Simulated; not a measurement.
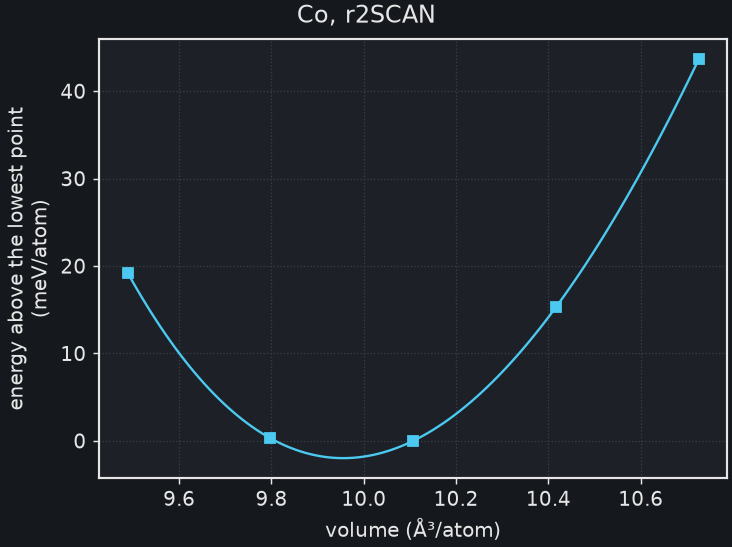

The picture above shows the energy above the lowest point against volume for Co, space group Fm-3m (No. 225) (one of a set of cubic test structures, which need not be the stable phase).

Calculation (development build): equation of state of a cubic crystal from periodic Kohn-Sham density functional theory without spin, third-order Birch-Murnaghan fit to the free energies; pressure corrected for the finite basis. Level: r2SCAN.

- structure type: fcc
- atoms in cell: 1
- space group number: 225
- lattice centring: face-centred primitive
- k mesh: 17×17×17
- occupation method: Fermi–Dirac
- occupation width: 0.1 eV
- wave cutoff: 900 eV
- datasets: hand-made PAW
- density tolerance: 1e−09 eV
- bands: 13
- density cutoff ratio: 4
- search for lower states: default
- xc grid level: 2

### What equilibrium volume and bulk modulus follow from the curve?

A third-order Birch–Murnaghan fit gives V0 = 9.96 Å³/atom, B0 = 283 GPa and B′ = 4.7.

Keep in mind: cubic model structure, not the ambient form; known magnet treated without spin, far from its ground state.
